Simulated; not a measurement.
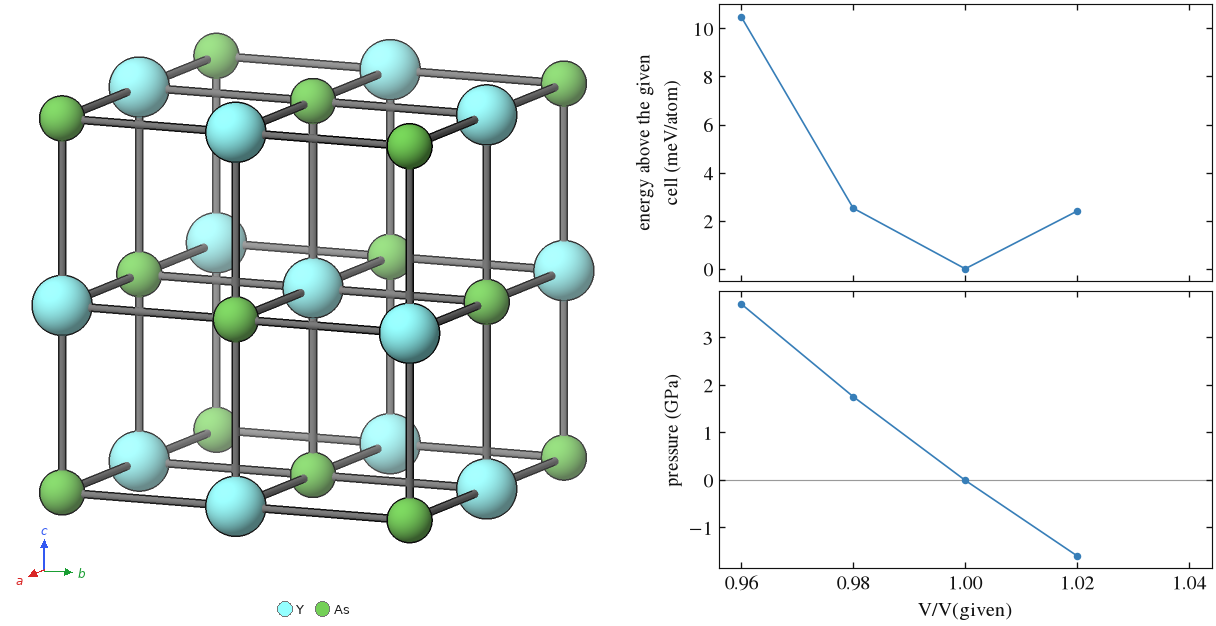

The figure shows the energy above the given cell and pressure against V/V(given) for YAs, space group Fm-3m (No. 225) (cell built by us, not taken from a database). The conventional cell is drawn beside the plot.

Cell as given: a = 4.052 Å, b = 4.052 Å, c = 4.052 Å, α = 60.00°, β = 60.00°, γ = 60.00°; 2 atoms.

Computed with an electronic-structure code: plane-wave density functional theory, PAW datasets, Gaussian smearing 0.05 eV: equation of state, the given zero-pressure cell scaled in volume with shape and atoms relaxed (as far as symmetry leaves them free). Level: revPBE with D3(BJ), no spin polarisation. The state reached is without moments.

- exact exchange fraction: 0
- fraction rule: fixed
- exchange screening: 0 1/Å
- wave cutoff: 420 eV
- k mesh: 8×8×8

V(given) is 23.52 Å³/atom.

The point at V/V(given) 1.04 is left out of the plot. What does the calculation give there?

| V/V(given) | energy above the given cell (meV/atom) | pressure (GPa) |
| --- | --- | --- |
| 1.04 | 9.27 | −3.04 |

Run times: 5 of the runs behind this (inputs of 2 atoms) needed 0.52 to 0.53 s of wall time each (median 0.52 s), on 4 threads of Arm Neoverse V1. The hosts were shared, so the times are rough. The program was a development build.
